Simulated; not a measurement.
Take the following structure.

```cif
data_structure
_symmetry_space_group_name_H-M 'P 1'
_symmetry_Int_Tables_number 1
_cell_length_a 6.0229
_cell_length_b 6.0229
_cell_length_c 6.0229
_cell_angle_alpha 90.000
_cell_angle_beta 90.000
_cell_angle_gamma 90.000
_cell_volume 218.48
loop_
_atom_site_label
_atom_site_type_symbol
_atom_site_fract_x
_atom_site_fract_y
_atom_site_fract_z
_atom_site_occupancy
Sr1 Sr 0.00000 0.00000 0.00000 1
Sr2 Sr 0.00000 0.50000 0.50000 1
Sr3 Sr 0.50000 0.00000 0.50000 1
Sr4 Sr 0.50000 0.50000 0.00000 1
```

Describe what this structure looks like.

Answer. The element is strontium. It takes space group Fm-3m (No. 225) on a face-centred cubic lattice. Its structure type: face-centred cubic (Cu type). The cell holds four atoms. Sr is surrounded by twelve Sr in a cuboctahedral arrangement at 4.26 Å. The bonds build a three-dimensional framework.

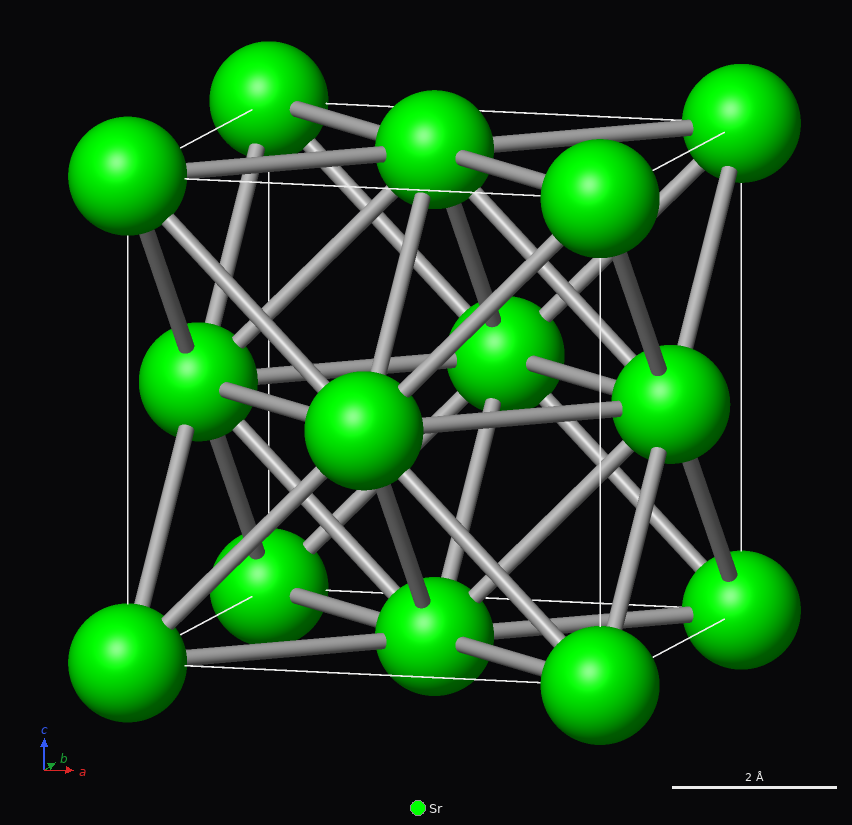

We look at a ball-and-stick model of the crystal slightly off an axis. Atoms at the boundary of the conventional unit cell (the box) are drawn once for each face, edge or corner they touch.

Origin of the cell: the standard structure of this element. The cell was then set to another volume. It was run through an electronic-structure code as a DFT input.

A run of the PBE single point with spin-orbit coupling behind this took 2.5 s on 4 threads (processor not recorded). The program was a development build.
